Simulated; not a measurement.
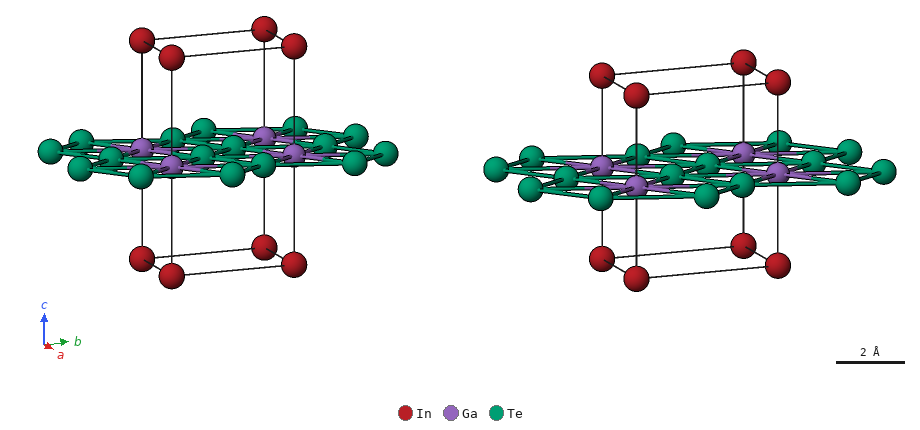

Two geometries of crystalline InGaTe2 (a generated structure, set up in P6/mmm) (coarse preliminary run), drawn at one scale. One is the start of a relaxation, the other its converged end. The picture is a ball-and-stick view of the cell of the calculation, seen slightly off an axis.

Theory: DFT PBE, scalar-relativistic, plane waves, PAW. Set-up: plane-wave cutoff 420 eV; k-point mesh 6 × 6 × 4; occupations gaussian; smearing width 0.1 eV; no spin polarisation; cell and atoms relaxed; force threshold 0.04 eV/Å; at most 70 steps.

Which one is relaxed?

The right one is the relaxed one. Over 7 accepted moves (9 points after the start) the energy falls by 639 meV per atom. All forces vanish by symmetry, so only the cell relaxes. Pressure: 14.11 GPa at the start and 0.09 GPa at the end. The SCF was repeated twice at an unchanged geometry on a basis and grid sized afresh for the cell, which shifted the energy by 6.4 meV per atom at most. No atom moves by more than 0.005 Å relative to the cell. Cell: a = b 4.744 → 5.488 Å (+15.7 %), c 6.467 → 5.426 Å (−16.1 %). Volume +12.3 %. Near-neighbour distances that change, for instance: Te–Te 2.739 → 3.168 Å, Ga–Te 2.739 → 3.168 Å. The space group stays P6/mmm (No. 191). The run took 55 s on 1 thread of Arm Neoverse V2, with other jobs on the host, peak memory 0.46 GiB.

Limits of the set-up: without a dispersion correction the spacing of layers or molecules that only dispersion holds together is unreliable.
